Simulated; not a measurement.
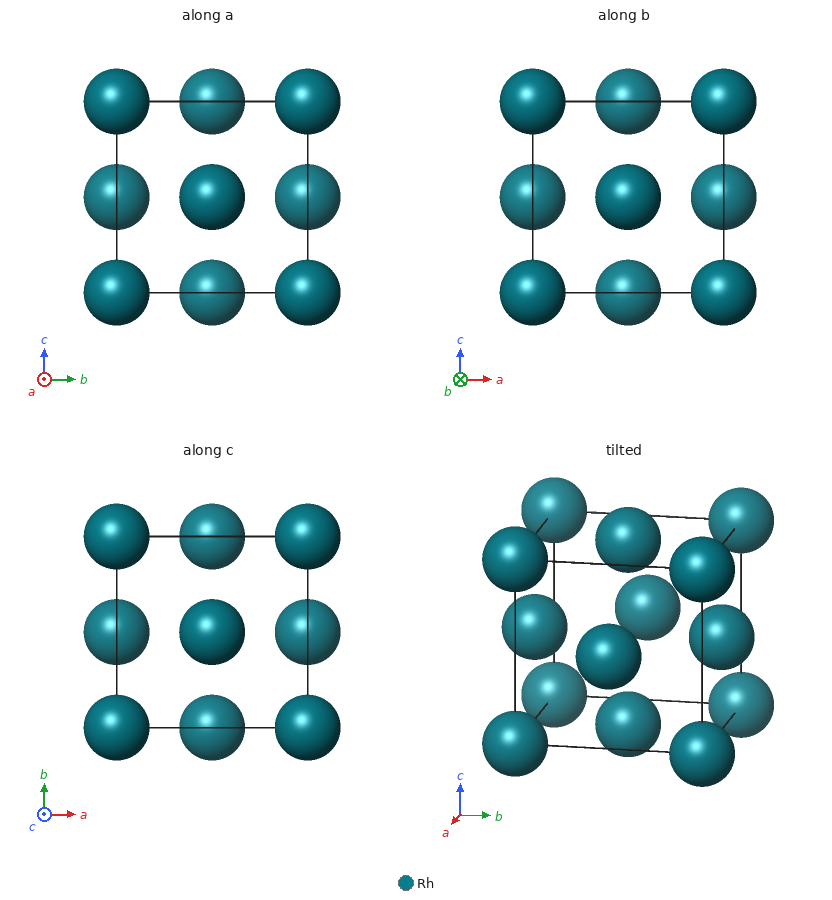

The structure above is drawn in spheres-only style and viewed along the a axis, along the b axis, along the c axis and slightly off an axis. Thin lines show the conventional unit cell, with boundary atoms drawn in all their periodic places.

Lattice parameters: a = 3.8285 Å, b = 3.8285 Å, c = 3.8285 Å, α = 90.000°, β = 90.000°, γ = 90.000°.

Q: Turn the picture into a CIF with its space group and independent sites.

A:
```cif
data_structure
_symmetry_space_group_name_H-M 'F m -3 m'
_symmetry_Int_Tables_number 225
_cell_length_a 3.8285
_cell_length_b 3.8285
_cell_length_c 3.8285
_cell_angle_alpha 90.000
_cell_angle_beta 90.000
_cell_angle_gamma 90.000
_cell_volume 56.12
loop_
_atom_site_label
_atom_site_type_symbol
_atom_site_symmetry_multiplicity
_atom_site_Wyckoff_symbol
_atom_site_fract_x
_atom_site_fract_y
_atom_site_fract_z
_atom_site_occupancy
Rh1 Rh 4 a 0.0000 0.0000 0.0000 1
```

The structure comes from the standard structure of this element. The cell was then set to another volume. It went into a calculation with the program.

A run of the PBE single point with spin-orbit coupling behind this took 1.3 s of wall time on 8 threads (processor not recorded). The program was a development build.
